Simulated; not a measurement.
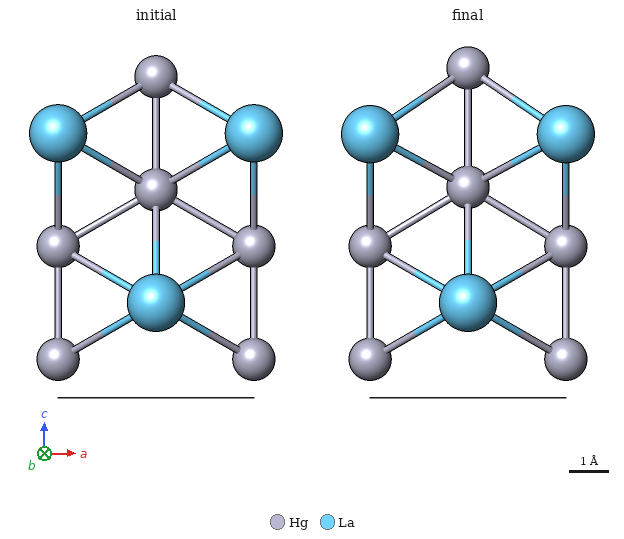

The structure of a slab of composition LaHg2 (cut from the P6/mmm phase) before (left) and after (right) a constrained relaxation, at one scale.

A ball-and-stick model of the cell of the calculation, outlined in the plane, without the vacuum, seen along the b axis.

The slab is the (1 0 0) face of LaHg2. 3 atoms are held fixed.

Computed with DFT PBE, scalar-relativistic, plane waves, PAW.

Input
```yaml
crystal:
  lattice:
    - [5.0935480956, 0.0, 0.0]
    - [0.0, 3.5996167957, 0.0]
    - [0.0, 0.0, 24.3519034104]
  atoms:
    - { symbol: Hg, position: [0.0, 0.5, 0.3490486906] }
    - { symbol: La, position: [0.5, 0.0, 0.4094292144] }
    - { symbol: Hg, position: [0.0, 0.5, 0.4698097381] }
    - { symbol: Hg, position: [0.5, 0.5, 0.5301902619] }
    - { symbol: La, position: [0.0, 0.0, 0.5905707856] }
    - { symbol: Hg, position: [0.5, 0.5, 0.6509513094] }
basis:
  ecutwfc: 420
kpoints:
  mp_grid: { grid: [6, 8, 1] }
hamiltonian:
  xc: pbe
scf:
  occupations: { method: gaussian, width: 0.1 }
output:
  forces: true
  eigenvalues: true
  write_density: true
  write_potential: true
  elf: true
  volumetric_format: npy
relax:
  adjacent_minimum: "off"
  f_tol: 0.03
  max_steps: 70
  constraints: [{ sites: [0, 1, 2] }]
efield:
  axis: 3
  dipole_correction: true
  ramp_width: 0.04
```

Run as
```bash
dft run input.yaml --threads 4 --pin off --max-ram 10240MiB --backend cpu --events-out ev --progress --plain --runs-dir out
```

> What changed between the two?

After 3 geometry steps the energy has fallen by 34.0 meV per cell of the calculation. Largest force component left free by the constraints: 0.36 eV/Å at the start, 0.014 eV/Å at the end. Hg6 moves most: 0.23 Å along the normal (+c). By element the largest moves are Hg 0.23 Å, La 0.02 Å. The lattice vectors keep their values. Near-neighbour distances that change, for instance: Hg4–Hg6 2.941 → 3.103 Å, La5–Hg6 3.448 → 3.562 Å, La2–Hg4 3.448 → 3.505 Å, Hg4–La5 3.448 → 3.411 Å. Among the angles between lasting bonds that change: La5–Hg6–La5 129.5° → 122.2°, La5–Hg6–La5 95.2° → 91.3°, Hg4–Hg6–La5 64.8° → 61.1°. Cost: 65 s on 4 threads of Arm Neoverse V2 (shared host), peak memory 1.1 GiB.
